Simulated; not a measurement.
# TiH$_{5}$: what the fields show

Input

```
crystal:
  lattice:
    - [3.0572321011, 2.617e-07, 0.0]
    - [-1.5286162772, 2.6476405339, 0.0]
    - [0.0, 0.0, 29.585304]
  atoms:
    - { symbol: Ti, position: [0.6666666667, 0.3333333333, 0.2873048051] }
    - { symbol: H, position: [0.3333333333, 0.6666666667, 0.3239394362] }
    - { symbol: H, position: [0.3333333333, 0.6666666667, 0.250670174] }
    - { symbol: H, position: [0.6666666667, 0.3333333333, 0.2274207087] }
    - { symbol: H, position: [0.6666666667, 0.3333333333, 0.3471889016] }
    - { symbol: H, position: [0.0, 0.0, 0.2873048051] }
  periodic: [true, true, false]
basis:
  ecutwfc: 420
kpoints:
  mp_grid: { grid: [12, 12, 1] }
hamiltonian:
  xc: pbe
scf:
  occupations: { method: gaussian, width: 0.1 }
output:
  forces: true
  stress: true
  eigenvalues: true
  write_density: true
  write_potential: true
  elf: true
  volumetric_format: npy
relax:
  adjacent_minimum: "off"
  f_tol: 0.01
  max_steps: 80
  cell: { stress_2d_tol: 0.02 }
```

Command:

```sh
dft run input.yaml --threads 1 --pin off --max-ram 2048MiB --backend cpu --events-out ev --progress --plain --runs-dir out
```

The fields are those of the relaxed geometry.

A structure generated by program, which may or may not match a known phase; computed without spin polarisation.

All numbers below come from DFT PBE, scalar-relativistic, plane waves, PAW.

In a PAW calculation such maps are meaningful between the atoms, not at the nuclei.

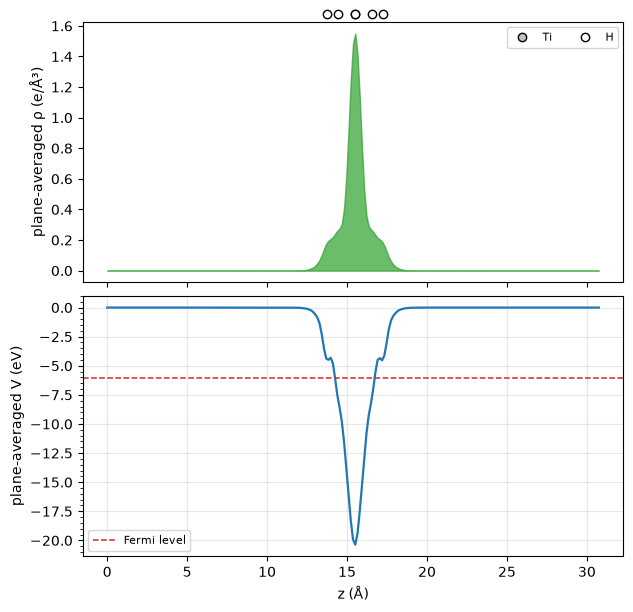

Figure 1. Plane average of the electrostatic potential (local pseudopotential plus Hartree) felt by an electron and of the valence pseudo-density across the slab. Circles mark the heights of the atoms.

> What is the work function?

The potential is flat in the vacuum, 6.02 eV above the Fermi level; this is the work function, the same on both faces.

> How thick is the slab, and how wide the vacuum?

The outermost nuclei are 3.5 Å apart, in 5 atomic planes; the rest of the cell's height, 27.3 Å, is vacuum.

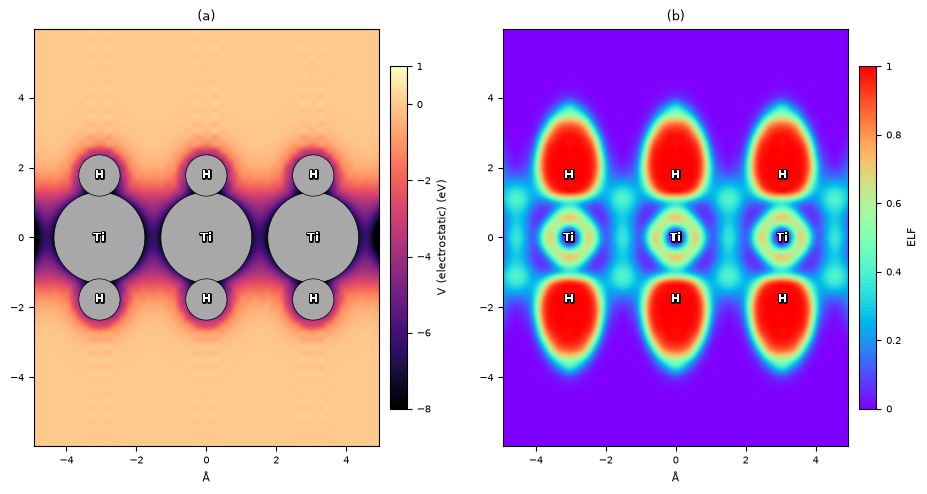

Figure 2. (a) electrostatic potential (local pseudopotential plus Hartree) felt by an electron; (b) electron localisation function on the (010) plane of the calculation cell, a cut from vacuum to vacuum. Grey discs cover the atomic cores in the potential map.

> Read the bonding off the picture.

The section cuts through Ti and H sites. Ti–H (1.77 Å): the ELF climbs to about 1 towards the hydrogen. The features right at Ti lie inside the PAW spheres, where the map follows smoothed inner orbitals and isn't to be read closely. Outside the cores the potential energy rises away from the atoms and is highest in the vacuum; its zero is arbitrary.

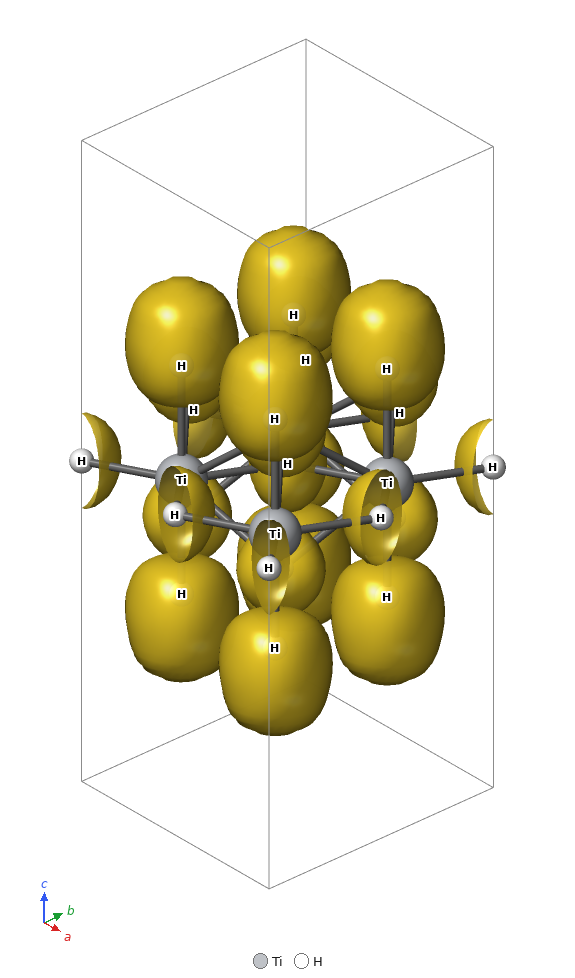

Figure 3. Isosurface of the electron localisation function at 0.75 (yellow), seen at an oblique angle. Only the valence region is drawn (cores and ρ < 0.01 e/Å³ removed). Sticks mark near contacts.

> What do the ELF domains correspond to?

The ELF exceeds this value in five regions around hydrogen nuclei, counted in one cell of 6 atoms. Counts are for one cell; the picture repeats the cell along the surface.

> Does the calculation give a band gap?

It is gapless in this calculation (a metal or semimetal).

Time and hardware: the PBE cell relaxation behind this (6 atoms in its input) took 72 s of wall time on one thread of Arm Neoverse N1, with a peak memory of 0.44 GiB. The host was shared with other jobs. The program was a development build.
